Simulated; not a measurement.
CuO (space group F-43m, No. 216). Coordinates: coordinates from a relaxation with DFT, PAW plane waves, pbe+U, spin-orbit; the starting structure was generated, so it need not be a known form of this composition.

```yaml
crystal:
  lattice:
    - [4.55706, 0.00000, 0.00000]
    - [0.00000, 4.55706, 0.00000]
    - [0.00000, 0.00000, 4.55706]
  atoms:
    - { symbol: Cu, position: [0.00000, 0.50000, 0.50000] }
    - { symbol: O, position: [0.25000, 0.75000, 0.25000] }
    - { symbol: Cu, position: [0.00000, 0.00000, 0.00000] }
    - { symbol: O, position: [0.25000, 0.25000, 0.75000] }
    - { symbol: Cu, position: [0.50000, 0.50000, 0.00000] }
    - { symbol: O, position: [0.75000, 0.75000, 0.75000] }
    - { symbol: Cu, position: [0.50000, 0.00000, 0.50000] }
    - { symbol: O, position: [0.75000, 0.25000, 0.25000] }
```

Bonds are taken as Cu–O below 2.2 Å; no other contact counts. Simplification: prune 0- and 1-connected atoms, fold 2-connected ones into links.

Derive the underlying net.

The result is a uninodal 4-connected, three-periodic net: Cu and O are 4-connected nodes. It is the dia net, known from diamond, zinc blende and cristobalite. It is a single net, without interpenetration.

```json
{"node": "Cu and O", "links": "4", "point symbol": "6⁶", "coordination sequence": "4 12 24 42 64 92 124 162 204 252"}
```

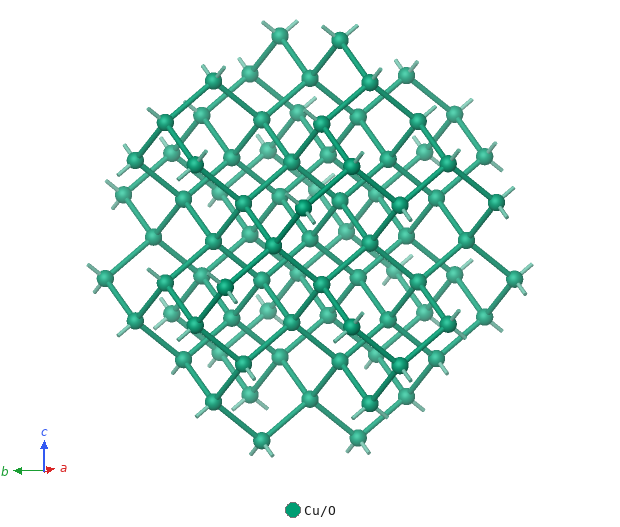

Nodes are coloured by topological kind. Short stubs are edges that leave the cut-out.

Cost: the run behind this (2 atoms in its input) took 4.8 min (wall time) on 2 threads of AMD EPYC 7R43 (Zen 3), with a peak memory of 0.76 GiB. Command: `dft run input.yaml --threads 2 --pin off --max-ram 3584MiB --backend cpu --events-out ev --progress --plain --runs-dir out`. The host was shared, so the time is rough. The program was a development build.
